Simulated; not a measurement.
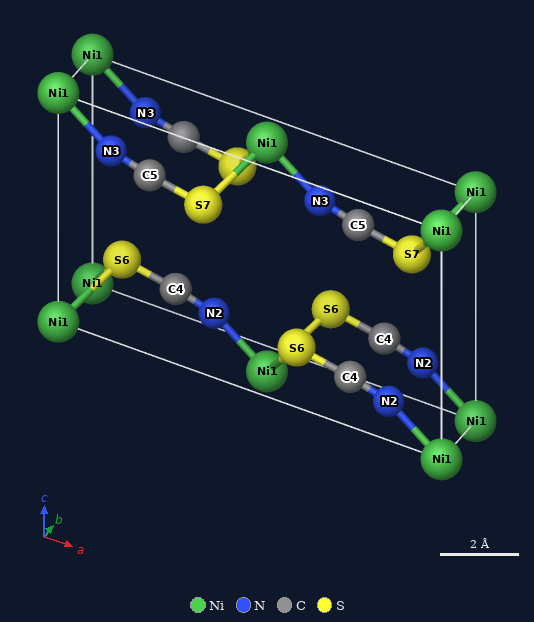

**Figure 1.** The structure (ball-and-stick view of the cell 2 times as large as that of the calculation, set on its symmetry axes, seen slightly off an axis; atoms are numbered from 1 in the order of the input).

# Two runs on NiC2S2N2

System: NiC2S2N2 (7 atoms in the cell).
Method of run A: DFT, PBE, plane waves, PAW, no spin polarisation.

The structure is a generated one, with these elements put on the sites of a known structure type; it need not be a known phase. Text and figures count atoms from 1; the logs count them from 0 in places.

**Input file, run A**
```yaml
crystal:
  lattice:
    - [0.0, 3.713723, 0.0]
    - [5.313115, -1.856861, 0.0]
    - [1.740053, 0.0, -5.896937]
  atoms:
    - { symbol: Ni, position: [0.0, 0.0, 0.0] }
    - { symbol: "N", position: [0.86201, 0.72402, 0.82944] }
    - { symbol: "N", position: [0.13799, 0.27598, 0.17056] }
    - { symbol: C, position: [0.7618, 0.5236, 0.7829] }
    - { symbol: C, position: [0.2382, 0.4764, 0.2171] }
    - { symbol: S, position: [0.6218, 0.2436, 0.739] }
    - { symbol: S, position: [0.3782, 0.7564, 0.261] }
  symmetry: { tolerance: 0.0003 }
kpoints:
  mp_grid: { grid: [5, 5, 3], shift: [0, 0, 0] }
magnetization:
  spin_polarized: false
scf:
  occupations: { method: methfessel_paxton, width: 0.0175 }
hamiltonian:
  pseudopotentials: { kind: paw }
  xc: pbe
basis:
  ecutwfc: 420
  ecutrho_ratio: 9
output:
  forces: true
  stress: true
  eigenvalues: true
```

Launched with:
```bash
dft run input.yaml --threads 1 --pin off --max-ram 2560MiB --backend cpu --events-out ev --progress --plain --runs-dir out
```

Hardware: 1 thread of an Arm (aarch64) CPU, shared host.

**Output, shortened to warnings, some set-up lines, iterations and results (run A)**
```
Basis set: ecut = 420 eV, 2255 PW (Γ), exchange–correlation on 80×120×128 points (8 copies of the dense FFT grid, shifted against one another)
Symmetry: 4 space group operations
k-points: 24 of 75
Initial density: superposition of atomic densities (neutral atoms: chi_scale 0, normalization atom), corrected by the library's trained network
[...]
SCF iter   1: F=—  HF=-8911.316032 eV  |F-HF|=—  |Δ(HF+E_count)|=         —  Δρ=1.00e-2  dr2=1.89e-2  ethr=1.77e-3  ⟨swp⟩=6.2  Hψ=3466  notcnv=0
SCF iter   2: F=—  HF=-8911.340225 eV  |F-HF|=—  |Δ(HF+E_count)|=   2.42e-2  S|Δr|=    0.00e0  Δρ=2.62e-2  dr2=1.54e-1  ethr=3.94e-5  ⟨swp⟩=2.5  Hψ=1658  notcnv=0  defer=48
SCF iter   3: F=—  HF=-8911.314068 eV  |F-HF|=—  |Δ(HF+E_count)|=   2.62e-2  S|Δr|=    0.00e0  Δρ=3.78e-3  dr2=3.11e-3  ethr=3.94e-5  ⟨swp⟩=2.0  Hψ=1389  notcnv=0  defer=48
SCF iter   4: F=—  HF=-8911.313179 eV  |F-HF|=—  |Δ(HF+E_count)|=   8.89e-4  S|Δr|=    0.00e0  Δρ=9.15e-4  dr2=4.24e-4  ethr=6.47e-6  ⟨swp⟩=2.6  Hψ=1284  notcnv=0  defer=24
SCF iter   5: F=—  HF=-8911.313096 eV  |F-HF|=—  |Δ(HF+E_count)|=   8.26e-5  S|Δr|=    0.00e0  Δρ=3.13e-4  dr2=6.83e-5  ethr=8.84e-7  ⟨swp⟩=2.9  Hψ=1249  notcnv=0  defer=24
SCF iter   6: F=—  HF=-8911.313070 eV  |F-HF|=—  |Δ(HF+E_count)|=   2.62e-5  S|Δr|=    0.00e0  Δρ=2.63e-4  dr2=2.95e-5  ethr=1.42e-7  ⟨swp⟩=2.5  Hψ=1091  notcnv=0  defer=24
SCF iter   7: F=—  HF=-8911.313065 eV  |F-HF|=—  |Δ(HF+E_count)|=   4.74e-6  S|Δr|=    0.00e0  Δρ=1.37e-4  dr2=5.36e-6  ethr=6.14e-8  ⟨swp⟩=1.2  Hψ=775  notcnv=0  defer=24
SCF iter   8: F=—  HF=-8911.313064 eV  |F-HF|=—  |Δ(HF+E_count)|=   1.31e-6  S|Δr|=    0.00e0  Δρ=1.94e-5  dr2=2.64e-7  ethr=1.12e-8  ⟨swp⟩=1.8  Hψ=1025  notcnv=0  defer=24
SCF iter   9: F=—  HF=-8911.313064 eV  |F-HF|=—  |Δ(HF+E_count)|=  4.55e-11  S|Δr|=    0.00e0  Δρ=2.80e-5  dr2=3.32e-7  ethr=2.08e-10  ⟨swp⟩=8.7  Hψ=3151  notcnv=0
SCF iter  10: F=—  HF=-8911.313064 eV  |F-HF|=—  |Δ(HF+E_count)|=   1.49e-8  S|Δr|=    0.00e0  Δρ=2.46e-5  dr2=1.53e-7  ethr=5.51e-10  ⟨swp⟩=1.0  Hψ=696  notcnv=0
SCF iter  11: F=-8911.313064 eV  HF=-8911.313064 eV  |F-HF|=1.23e-9  |Δ(HF+E_count)|=   3.39e-8  S|Δr|=    0.00e0  Δρ=1.52e-6  dr2=1.59e-9  ethr=2.08e-10  ⟨swp⟩=4.0  Hψ=2404  …
SCF 1 converged in 11 iterations: F = -8911.313064 eV  dr2 = 1.59e-9
SCF converged after 11 iterations
Stability not checked: this state was not tested for a lower state beside it, because cold or Methfessel-Paxton smearing, or corrected tetrahedra, fill the levels in a way that the test cannot read (fill_not_monotonic; see scf.lower_state_search)
Free energy (F): -8911.313064 eV
Harris-Foulkes:  -8911.313064 eV  (|F-HF|=1.23e-9)
Internal energy: -8911.313053 eV  (E = F + TS)
E sigma→0 (E₀):  -8911.313061 eV
Entropy (-TS):   -0.000011 eV (-0.002 meV/atom)
Fermi energy:    4.246632 eV
--- Per-component energies (eV) ---
  E_band       = -642.521553
  E_kinetic    = 925.536733
  E_local      = -7378.586679  (includes V_loc(G=0)·N_el)
  E_nonlocal   = 849.962071
  E_hartree    = 3049.492312
  E_xc         = -486.170331
  E_vxc        = -543.275066  (∫ρ·V_xc dr)
  E_paw        = -3288.432836  (= ΣΔE_a)
  E_vpaw       = -595.146331  (= ΣTr[D̂ρ^β])
  E_aug_tail   = 0.000040  (compensation charges beyond the density's cutoff)
  E_ewald      = -2583.114363
  E_smearing   = -0.000011  (= −TS)
  E_closure    = 0.000000  (closes the sum)
  Σ components = -8911.313064   (vs F -8911.313064, Δ=0.00e0)
--- Forces (eV/Å), atoms counted from 1 ---
  atom   1  Ni     0.00000000    -0.00000000     0.00000000
  atom   2  N      1.28069678     0.00000006    -0.11566265
  atom   3  N     -1.28069678    -0.00000006     0.11566265
  atom   4  C      2.20547841     0.00000009    -0.89652031
  atom   5  C     -2.20547841    -0.00000009     0.89652031
  atom   6  S     -2.42124662    -0.00000011     0.14945950
  atom   7  S      2.42124662     0.00000011    -0.14945950
  max |Σ_I F_I| component: 0.00e0 eV/Å
--- Stress (GPa, compression-positive) ---
        3.985414       0.000000       0.833874
        0.000000      -1.246722       0.000000
        0.833874       0.000000      -1.457658
  P = ⅓ Tr σ = 0.4270 GPa (4.270 kbar)
```

For run B the input was changed thus:
```diff
-  mp_grid: { grid: [5, 5, 3], shift: [0, 0, 0] }
+  mp_grid: { grid: [8, 8, 4], shift: [0, 0, 0] }
-  occupations: { method: methfessel_paxton, width: 0.0175 }
+  occupations: { method: tetrahedron_uncorrected }
```

What does this change do to the results?

The free energy of run B is 3.6 meV per atom higher, the joint effect of these numerical settings. The SCF takes 10 iterations against 11. The irreducible k-points go from 24 to 78.

**Output, shortened to warnings, some set-up lines, iterations and results (run B)**
```
Basis set: ecut = 420 eV, 2255 PW (Γ), exchange–correlation on 80×120×128 points (8 copies of the dense FFT grid, shifted against one another)
Symmetry: 4 space group operations
k-points: 78 of 256
Initial density: superposition of atomic densities (neutral atoms: chi_scale 0, normalization atom), corrected by the library's trained network
[...]
SCF iter   1: F=—  HF=-8911.290253 eV  |F-HF|=—  |Δ(HF+E_count)|=         —  Δρ=1.07e-2  dr2=2.25e-2  ethr=1.77e-3  ⟨swp⟩=6.1  Hψ=11299  notcnv=0
SCF iter   2: F=—  HF=-8911.291462 eV  |F-HF|=—  |Δ(HF+E_count)|=   1.21e-3  Δρ=1.10e-2  dr2=4.04e-2  ethr=4.69e-5  ⟨swp⟩=2.2  Hψ=4624  notcnv=0  defer=142
SCF iter   3: F=—  HF=-8911.287566 eV  |F-HF|=—  |Δ(HF+E_count)|=   3.90e-3  Δρ=3.56e-3  dr2=8.17e-3  ethr=4.69e-5  ⟨swp⟩=2.0  Hψ=2999  notcnv=0  defer=142
SCF iter   4: F=—  HF=-8911.287517 eV  |F-HF|=—  |Δ(HF+E_count)|=   4.95e-5  Δρ=1.40e-3  dr2=1.06e-3  ethr=1.70e-5  ⟨swp⟩=2.0  Hψ=3007  notcnv=0  defer=142
SCF iter   5: F=—  HF=-8911.287835 eV  |F-HF|=—  |Δ(HF+E_count)|=   3.18e-4  Δρ=3.77e-4  dr2=1.09e-4  ethr=2.20e-6  ⟨swp⟩=2.5  Hψ=3513  notcnv=0  defer=142
SCF iter   6: F=—  HF=-8911.287883 eV  |F-HF|=—  |Δ(HF+E_count)|=   4.76e-5  Δρ=1.37e-4  dr2=2.19e-5  ethr=2.26e-7  ⟨swp⟩=2.7  Hψ=3877  notcnv=0  defer=142
SCF iter   7: F=—  HF=-8911.287876 eV  |F-HF|=—  |Δ(HF+E_count)|=   6.52e-6  Δρ=5.23e-5  dr2=4.86e-6  ethr=4.57e-8  ⟨swp⟩=2.0  Hψ=3845  notcnv=0  defer=142
SCF iter   8: F=—  HF=-8911.287876 eV  |F-HF|=—  |Δ(HF+E_count)|=   1.36e-7  Δρ=3.37e-5  dr2=1.37e-6  ethr=1.01e-8  ⟨swp⟩=2.9  Hψ=3971  notcnv=0  defer=142
SCF iter   9: F=—  HF=-8911.287876 eV  |F-HF|=—  |Δ(HF+E_count)|=   2.05e-7  Δρ=1.26e-5  dr2=1.63e-7  ethr=2.85e-9  ⟨swp⟩=2.9  Hψ=3934  notcnv=0  defer=142
SCF iter  10: F=-8911.287876 eV  HF=-8911.287876 eV  |F-HF|=2.18e-8  |Δ(HF+E_count)|=   6.46e-8  Δρ=7.64e-6  dr2=6.10e-8  ethr=2.08e-10  ⟨swp⟩=6.3  Hψ=9675  notcnv=0
SCF 1 converged in 10 iterations: F = -8911.287876 eV  dr2 = 6.10e-8
SCF converged after 10 iterations
Free energy (F): -8911.287876 eV
Harris-Foulkes:  -8911.287876 eV  (|F-HF|=2.18e-8)
Internal energy: -8911.286226 eV  (E = F + TS)
E sigma→0 (E₀):  -8911.287876 eV
Entropy (-TS):   -0.001650 eV (-0.236 meV/atom)
Fermi energy:    4.227967 eV
--- Per-component energies (eV) ---
  E_band       = -642.567674
  E_kinetic    = 925.595615
  E_local      = -7378.504110  (includes V_loc(G=0)·N_el)
  E_nonlocal   = 849.945606
  E_hartree    = 3049.381199
  E_xc         = -486.189615
  E_vxc        = -543.299415  (∫ρ·V_xc dr)
  E_paw        = -3288.400598  (= ΣΔE_a)
  E_vpaw       = -595.082798  (= ΣTr[D̂ρ^β])
  E_aug_tail   = 0.000040  (compensation charges beyond the density's cutoff)
  E_ewald      = -2583.114363
  E_smearing   = -0.001650  (= −TS)
  E_closure    = -0.000000  (closes the sum)
  Σ components = -8911.287876   (vs F -8911.287876, Δ=0.00e0)
--- Forces (eV/Å), atoms counted from 1 ---
  atom   1  Ni     0.00000000     0.00000000     0.00000000
  atom   2  N      1.27540382     0.00000006    -0.12986127
  atom   3  N     -1.27540382    -0.00000006     0.12986127
  atom   4  C      2.18673830     0.00000009    -0.87227541
  atom   5  C     -2.18673830    -0.00000009     0.87227541
  atom   6  S     -2.40890043    -0.00000011     0.15105342
  atom   7  S      2.40890043     0.00000011    -0.15105342
  max |Σ_I F_I| component: 0.00e0 eV/Å
--- Stress (GPa, compression-positive) ---
        3.998077       0.000000       0.838690
        0.000000      -1.057682       0.000000
        0.838695       0.000000      -1.407651
  P = ⅓ Tr σ = 0.5109 GPa (5.109 kbar)
```

**The two runs side by side**

```tsv
quantity	run A	run B
outcome	converged	converged
free energy per atom (eV)	−1273.0447	−1273.0411
pressure (GPa)	0.43	0.51
largest force (eV/Å)	2.426	2.414
SCF iterations	11	10
irreducible k-points	24	78
plane waves at Γ	2255	2255
wall time (shared host)	8.5 s	20 s
```

For both runs: The run has no spin polarisation, so a magnetic state may lie lower.
